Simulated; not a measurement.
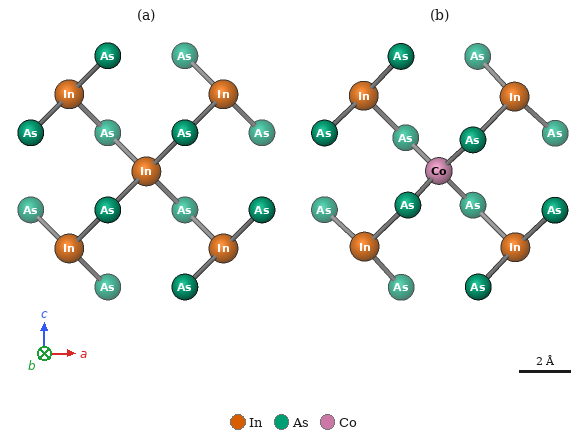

Left: perfect InAs. Right: the same region with one point defect, after relaxing the atoms in a supercell of 64 sites. The picture is a ball-and-stick view of the atoms within 6.0 Å of one point, in a slice 3.4 Å thick across the line of sight, seen along the b axis.

These are results of DFT, PBEsol, PAW, plane waves, not measurements. Set-up: plane-wave cutoff 420 eV; k-point mesh 1 × 1 × 1; mesh shifted by (0.25, 0.25, 0.25); no spin polarisation. Fermi-Dirac smearing of 0.01 eV. The axes drawn are those of the host's conventional cell.

Which defect is it?

Answer. An indium atom is replaced by cobalt.

The charge state of the cell is 0.

How does the lattice respond?

Answer. In the host the In atom has 4 As at 2.64 Å; the Co atom ends with 4 As at 2.27 Å. Of the host's atoms, an arsenic atom moves furthest from its site, by 0.39 Å.

Limits of the set-up: an element that often carries a moment was run without spin polarisation.

Cost: the PBEsol relaxation behind this (64 atoms in its input) took 11 s on one NVIDIA GB300 GPU, with 8 threads of Arm Neoverse V2. Command: `dft run in.yaml --threads 8 --pin off --max-ram 118750MiB --runs-dir r --events-out ev --progress --plain --backend cuda --devices 0,`. The machine was shared, and the program was a development build.
